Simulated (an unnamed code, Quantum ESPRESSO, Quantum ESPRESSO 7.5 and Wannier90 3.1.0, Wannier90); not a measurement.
# Ballistic channels from Wannier functions: straight Nb chain, spacing 2.54 Å

Wanted: localised orbitals and the quantum conductance of this wire: straight Nb chain, spacing 2.54 Å.

Method: plane-wave DFT, PBEsol, GBRV ultrasoft pseudopotentials (cross-check by the unnamed code with PAW datasets), in Quantum ESPRESSO 7.5 and Wannier90 3.1.0.

## Step 1: Starting point

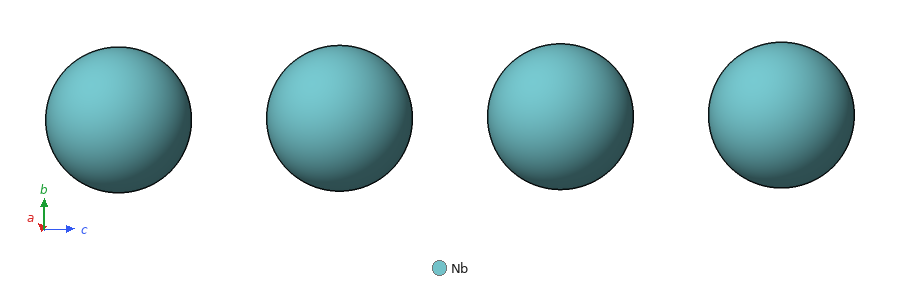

The cell as given, from the side, with the c axis across the page (niobium teal). 1×1×3 cells are drawn. Some periodic images of atoms are drawn too.

The cell holds 1 atom: 1 Nb. Cell: a = 8.000 Å, b = 8.000 Å, c = 2.538 Å, α = 90.0°, β = 90.0°, γ = 90.0°. Vacuum lies along a and b. The structure's axis is c.

## Step 2: Ground state

Contents of scf.in:

```
&control
  prefix = 'scf'
  outdir = './out'
  pseudo_dir = './pseudo'
  calculation = 'scf'
  tprnfor = .true.
/
&system
  ibrav = 0
  nat = 1
  ntyp = 1
  ecutwfc = 34
  ecutrho = 170
  occupations = 'smearing'
  smearing = 'mv'
  degauss = 0.005
/
&electrons
  conv_thr = 1e-07
  mixing_beta = 0.4
  electron_maxstep = 120
  mixing_mode = 'local-TF'
/
ATOMIC_SPECIES
  Nb  92.9064  nb_pbesol_v1.uspp.F.UPF
CELL_PARAMETERS angstrom
  8.00000000000000 0.00000000000000 0.00000000000000
  0.00000000000000 8.00000000000000 0.00000000000000
  0.00000000000000 0.00000000000000 2.53800000000000
ATOMIC_POSITIONS crystal
  Nb  0.000000000000 0.000000000000 0.000000000000
K_POINTS automatic
  1 1 28 0 0 0
```

The run is started by

```
OMP_NUM_THREADS=1 mpirun -n 2 pw.x -nk 2 -in scf.in > scf.out
```

The log of the run:

```text
Program PWSCF v.7.5 starts
[citation notice left out]

     Parallel version (MPI & OpenMP), running on       2 processor cores
     Number of MPI processes:                 2
     Threads/MPI process:                     1

     MPI processes distributed on     1 nodes
[...]
Current dimensions of program PWSCF are:
     Max number of different atomic species (ntypx) = 10
     Max number of k-points (npk) =  40000
     Max angular momentum in pseudopotentials (lmaxx) =  4
     Message from routine setup:
     using ibrav=0 with symmetry is DISCOURAGED, use correct ibrav instead

     K-points division:     npool     =       2
     Subspace diagonalization in iterative solution of the eigenvalue problem:
     a serial algorithm will be used

     G-vector sticks info
     --------------------
     sticks:   dense  smooth     PW     G-vecs:    dense   smooth      PW
     Sum        3093    2469    761                40935    29381    5025

     Using Slab Decomposition

     bravais-lattice index     =            0
     lattice parameter (alat)  =      15.1178  a.u.
     unit-cell volume          =    1096.1455 (a.u.)^3
     number of atoms/cell      =            1
     number of atomic types    =            1
     number of electrons       =        13.00
     number of Kohn-Sham states=           11
     kinetic-energy cutoff     =      34.0000  Ry
     charge density cutoff     =     170.0000  Ry
     scf convergence threshold =      1.0E-07
     mixing beta               =       0.4000
     number of iterations used =            8  local-TF  mixing
     Exchange-correlation= SLA  PW   PSX  PSC
                           (   1   4  10   8   0   0   0)

     celldm(1)=  15.117809  celldm(2)=   0.000000  celldm(3)=   0.000000
     celldm(4)=   0.000000  celldm(5)=   0.000000  celldm(6)=   0.000000

     crystal axes: (cart. coord. in units of alat)
               a(1) = (   1.000000   0.000000   0.000000 )
               a(2) = (   0.000000   1.000000   0.000000 )
               a(3) = (   0.000000   0.000000   0.317250 )

     reciprocal axes: (cart. coord. in units 2 pi/alat)
               b(1) = (  1.000000  0.000000  0.000000 )
               b(2) = (  0.000000  1.000000  0.000000 )
               b(3) = (  0.000000  0.000000  3.152088 )

     PseudoPot. # 1 for Nb read from file:
     ./pseudo/nb_pbesol_v1.uspp.F.UPF
     Pseudo is Ultrasoft + core correction, Zval = 13.0
     Generated by new atomic code, or converted to UPF format
     Using radial grid of  887 points,  6 beta functions with:
                l(1) =   0
                l(2) =   0
                l(3) =   1
                l(4) =   1
                l(5) =   2
                l(6) =   2
     Q(r) pseudized with  6 coefficients,  rinner =    1.000   1.000   1.000
                                                       1.000   1.000

     atomic species   valence    mass     pseudopotential
     Nb               13.00    92.90640     Nb( 1.00)

     16 Sym. Ops., with inversion, found

   Cartesian axes

     site n.     atom                  positions (alat units)
         1        Nb     tau(   1) = (   0.0000000   0.0000000   0.0000000  )

     number of k points=    15  Marzari-Vanderbilt smearing, width (Ry)=  0.0050
                       cart. coord. in units 2pi/alat
        k(    1) = (   0.0000000   0.0000000   0.0000000), wk =   0.0714286
        k(    2) = (   0.0000000   0.0000000   0.1125746), wk =   0.1428571
        k(    3) = (   0.0000000   0.0000000   0.2251492), wk =   0.1428571
        k(    4) = (   0.0000000   0.0000000   0.3377237), wk =   0.1428571
        k(    5) = (   0.0000000   0.0000000   0.4502983), wk =   0.1428571
        k(    6) = (   0.0000000   0.0000000   0.5628729), wk =   0.1428571
        k(    7) = (   0.0000000   0.0000000   0.6754475), wk =   0.1428571
        k(    8) = (   0.0000000   0.0000000   0.7880221), wk =   0.1428571
        k(    9) = (   0.0000000   0.0000000   0.9005966), wk =   0.1428571
        k(   10) = (   0.0000000   0.0000000   1.0131712), wk =   0.1428571
[...]
k(   15) = (   0.0000000   0.0000000  -1.5760441), wk =   0.0714286

     Dense  grid:    40935 G-vectors     FFT dimensions: (  64,  64,  20)

     Smooth grid:    29381 G-vectors     FFT dimensions: (  60,  60,  18)

     Estimated max dynamical RAM per process >      88.87 MB

     Estimated total dynamical RAM >     167.75 MB

     Check: negative core charge=   -0.000002

     Initial potential from superposition of free atoms

     starting charge      12.9975, renormalised to      13.0000

     negative rho (up, down):  1.507E-03 0.000E+00
     Starting wfcs are   13 randomized atomic wfcs

     total cpu time spent up to now is        1.2 secs

     per-process dynamical memory:    30.1 Mb

     Self-consistent Calculation

     iteration #  1     ecut=    34.00 Ry     beta= 0.40
     Davidson diagonalization with overlap
     ethr =  1.00E-02,  avg # of iterations =  2.9

     Threshold (ethr) on eigenvalues was too large:
     Diagonalizing with lowered threshold

     Davidson diagonalization with overlap
     ethr =  8.17E-04,  avg # of iterations =  1.1

     negative rho (up, down):  1.222E-03 0.000E+00

     total cpu time spent up to now is        1.8 secs

     total energy              =    -117.56472297 Ry
     estimated scf accuracy    <       0.11043971 Ry

     iteration #  2     ecut=    34.00 Ry     beta= 0.40
[...]
negative rho (up, down):  8.123E-04 0.000E+00

[...]
total energy              =    -117.54711545 Ry
     estimated scf accuracy    <       0.04263298 Ry

     iteration #  3     ecut=    34.00 Ry     beta= 0.40
[...]
negative rho (up, down):  7.620E-04 0.000E+00

[...]
total energy              =    -117.55322656 Ry
     estimated scf accuracy    <       0.00173535 Ry

     iteration #  4     ecut=    34.00 Ry     beta= 0.40
[...]
negative rho (up, down):  6.508E-04 0.000E+00

[...]
total energy              =    -117.55321605 Ry
     estimated scf accuracy    <       0.00150547 Ry

     iteration #  5     ecut=    34.00 Ry     beta= 0.40
[...]
negative rho (up, down):  5.347E-04 0.000E+00

[...]
total energy              =    -117.55304235 Ry
     estimated scf accuracy    <       0.00074487 Ry

     iteration #  6     ecut=    34.00 Ry     beta= 0.40
[...]
negative rho (up, down):  7.537E-04 0.000E+00

[...]
total energy              =    -117.55313017 Ry
     estimated scf accuracy    <       0.00005209 Ry

     iteration #  7     ecut=    34.00 Ry     beta= 0.40
[...]
negative rho (up, down):  8.941E-04 0.000E+00

[...]
total energy              =    -117.55312378 Ry
     estimated scf accuracy    <       0.00005112 Ry

     iteration #  8     ecut=    34.00 Ry     beta= 0.40
[...]
negative rho (up, down):  1.000E-03 0.000E+00

[...]
total energy              =    -117.55312919 Ry
     estimated scf accuracy    <       0.00000365 Ry

     iteration #  9     ecut=    34.00 Ry     beta= 0.40
[...]
negative rho (up, down):  1.154E-03 0.000E+00

[...]
total energy              =    -117.55313018 Ry
     estimated scf accuracy    <       0.00000185 Ry

     iteration # 10     ecut=    34.00 Ry     beta= 0.40
[...]
negative rho (up, down):  1.179E-03 0.000E+00

[...]
End of self-consistent calculation

          k = 0.0000 0.0000 0.0000 (  3717 PWs)   bands (ev):

   -56.7325 -32.9322 -32.9322 -31.2740  -4.6125  -2.7526  -1.8969  -1.8666
     0.2660   0.2660   2.5171

          k = 0.0000 0.0000 0.1126 (  3705 PWs)   bands (ev):

   -56.7282 -32.9286 -32.9286 -31.3066  -4.5263  -2.7249  -1.8801  -1.8500
     0.2307   0.2307   2.4721

          k = 0.0000 0.0000 0.2251 (  3697 PWs)   bands (ev):

   -56.7155 -32.9179 -32.9179 -31.4023  -4.2717  -2.6414  -1.8300  -1.8009
     0.1133   0.1135   2.3773

          k = 0.0000 0.0000 0.3377 (  3685 PWs)   bands (ev):

   -56.6950 -32.9007 -32.9007 -31.5544  -3.8602  -2.5001  -1.7480  -1.7204
    -0.1081  -0.1080   2.3148

          k = 0.0000 0.0000 0.4503 (  3673 PWs)   bands (ev):

   -56.6676 -32.8777 -32.8777 -31.7528  -3.3146  -2.2938  -1.6364  -1.6108
    -0.4365  -0.4364   2.3436

          k = 0.0000 0.0000 0.5629 (  3669 PWs)   bands (ev):

   -56.6345 -32.8501 -32.8501 -31.9850  -2.6851  -1.9936  -1.4986  -1.4755
    -0.8438  -0.8438   2.4780

[...]
the Fermi energy is    -1.6604 ev

!    total energy              =    -117.55313047 Ry
     estimated scf accuracy    <       0.00000009 Ry
     smearing contrib. (-TS)   =       0.00019789 Ry
     internal energy E=F+TS    =    -117.55332835 Ry

     The total energy is F=E-TS. E is the sum of the following terms:
     one-electron contribution =    -154.45219201 Ry
     hartree contribution      =      74.50710451 Ry
     xc contribution           =     -17.98845337 Ry
     ewald contribution        =     -19.61978748 Ry

     convergence has been achieved in  10 iterations

     negative rho (up, down):  1.179E-03 0.000E+00

     Forces acting on atoms (cartesian axes, Ry/au):

     atom    1 type  1   force =     0.00000000    0.00000000    0.00000000

     Total force =     0.000000     Total SCF correction =     0.000000

[...]
=------------------------------------------------------------------------------=
   JOB DONE.
=------------------------------------------------------------------------------=
```

Elapsed: 5.9 s, on 2 MPI ranks of Intel Xeon 6975P-C (Granite Rapids), shared host; peak memory 0.16 GiB.

Numbers from this step:

```
free energy  : -1599.3918 eV
Fermi energy : -1.660 eV
```

The program's own clock; routines nest. Time by routine:

```csv
routine,wall time (s),calls
PWSCF,5.14,1
electrons,3.87,1
c_bands,1.46,11
h_psi,1.31,256
cegterg,1.28,88
fftw,1.24,5384
vloc_psi,1.21,256
init_run,1.12,1
sum_band,1,11
mix_rho,0.69,11
newd,0.59,11
ffts,0.57,889
hinit0,0.39,1
fft,0.37,153
```

The run needed 10 iterations to bring the estimated error under 1e-07 Ry.

## Step 3: Full uniform mesh without symmetry

Wannier90 needs the states on a whole uniform mesh, listed point by point, without symmetry.

Contents of nscf.in:

```
&control
  prefix = 'nscf'
  outdir = './out'
  pseudo_dir = './pseudo'
  calculation = 'nscf'
/
&system
  ibrav = 0
  nat = 1
  ntyp = 1
  ecutwfc = 34
  ecutrho = 170
  occupations = 'smearing'
  smearing = 'mv'
  degauss = 0.005
  nosym = .true.
  noinv = .true.
  nbnd = 21
/
&electrons
  conv_thr = 1e-09
  mixing_beta = 0.4
  electron_maxstep = 120
  mixing_mode = 'local-TF'
  diago_full_acc = .true.
/
ATOMIC_SPECIES
  Nb  92.9064  nb_pbesol_v1.uspp.F.UPF
CELL_PARAMETERS angstrom
  8.00000000000000 0.00000000000000 0.00000000000000
  0.00000000000000 8.00000000000000 0.00000000000000
  0.00000000000000 0.00000000000000 2.53800000000000
ATOMIC_POSITIONS crystal
  Nb  0.000000000000 0.000000000000 0.000000000000
K_POINTS crystal
14
  0.0000000000 0.0000000000 0.0000000000 0.0714285714
  0.0000000000 0.0000000000 0.0714285714 0.0714285714
  0.0000000000 0.0000000000 0.1428571429 0.0714285714
  0.0000000000 0.0000000000 0.2142857143 0.0714285714
  0.0000000000 0.0000000000 0.2857142857 0.0714285714
  0.0000000000 0.0000000000 0.3571428571 0.0714285714
  0.0000000000 0.0000000000 0.4285714286 0.0714285714
  0.0000000000 0.0000000000 0.5000000000 0.0714285714
  0.0000000000 0.0000000000 0.5714285714 0.0714285714
  0.0000000000 0.0000000000 0.6428571429 0.0714285714
  0.0000000000 0.0000000000 0.7142857143 0.0714285714
  0.0000000000 0.0000000000 0.7857142857 0.0714285714
  0.0000000000 0.0000000000 0.8571428571 0.0714285714
  0.0000000000 0.0000000000 0.9285714286 0.0714285714
```

The run is started by

```
cp -r out/scf.save out/nscf.save
cp out/scf.xml out/nscf.xml
OMP_NUM_THREADS=1 mpirun -n 2 pw.x -nk 1 -in nscf.in > nscf.out
```

The log of the run:

```text
[banner, memory and clock lines left out]
Program PWSCF v.7.5 starts
[citation notice left out]

[...]
bravais-lattice index     =            0
     lattice parameter (alat)  =      15.1178  a.u.
     unit-cell volume          =    1096.1455 (a.u.)^3
     number of atoms/cell      =            1
     number of atomic types    =            1
     number of electrons       =        13.00
     number of Kohn-Sham states=           21
     kinetic-energy cutoff     =      34.0000  Ry
     charge density cutoff     =     170.0000  Ry
     Exchange-correlation= SLA  PW   PSX  PSC
                           (   1   4  10   8   0   0   0)

[...]
PseudoPot. # 1 for Nb read from file:
     ./pseudo/nb_pbesol_v1.uspp.F.UPF
     Pseudo is Ultrasoft + core correction, Zval = 13.0
     Generated by new atomic code, or converted to UPF format
     Using radial grid of  887 points,  6 beta functions with:
                l(1) =   0
                l(2) =   0
                l(3) =   1
                l(4) =   1
                l(5) =   2
                l(6) =   2
     Q(r) pseudized with  6 coefficients,  rinner =    1.000   1.000   1.000
                                                       1.000   1.000

     atomic species   valence    mass     pseudopotential
     Nb               13.00    92.90640     Nb( 1.00)

     No symmetry found

[...]
number of k points=    14  Marzari-Vanderbilt smearing, width (Ry)=  0.0050
[...]
Dense  grid:    40935 G-vectors     FFT dimensions: (  64,  64,  20)

     Smooth grid:    29381 G-vectors     FFT dimensions: (  60,  60,  18)

     Check: negative core charge=   -0.000002

     The potential is recalculated from file :
     ./out/nscf.save/charge-density

     negative rho (up, down):  1.179E-03 0.000E+00
     Starting wfcs are   13 randomized atomic wfcs +    8 random wfcs

     Band Structure Calculation
     Davidson diagonalization with overlap

     ethr =  7.69E-12,  avg # of iterations = 52.9

     End of band structure calculation

          k = 0.0000 0.0000 0.0000 (  3717 PWs)   bands (ev):

   -56.7280 -32.9281 -32.9281 -31.2694  -4.6093  -2.7508  -1.8944  -1.8640
     0.2668   0.2668   1.9385   2.5208   2.5208   2.9377   4.3857   4.3857
     5.0874   5.1015   8.0357   8.0357   9.6791

          k = 0.0000 0.0000 0.2251 (  3697 PWs)   bands (ev):

   -56.7110 -32.9139 -32.9139 -31.3978  -4.2685  -2.6396  -1.8275  -1.7983
     0.1146   0.1146   2.0531   2.3804   2.3804   3.0451   4.5697   4.5697
     5.1847   5.2179   8.2605   8.2605   9.7911

[...]
the Fermi energy is    -1.5882 ev
     (compare with:    -1.6604 eV, computed in scf)

[...]
```

Run time: 4.7 s. Hardware: 2 MPI ranks; peak memory 0.12 GiB; 8.9 s of CPU time.

Read from the output:

```
Fermi energy : -1.588 eV
```

(Continued in part 2 of 5.)

[Logs are printed without paths, hosts, clocks, repeated set-up lines and the standing remarks that a program may print on its own settings, such as how far it seeks lower states.]

[Hosts, paths, dates, database ids (printed as entryN), source tags and the programs' standing remarks are cut or masked in the printed files.]

[Maps of the electrostatic potential energy from the unnamed code leave out the sawtooth potential of an applied field or a dipole correction, so their vacuum need not be flat; planar profiles and work functions include it.]
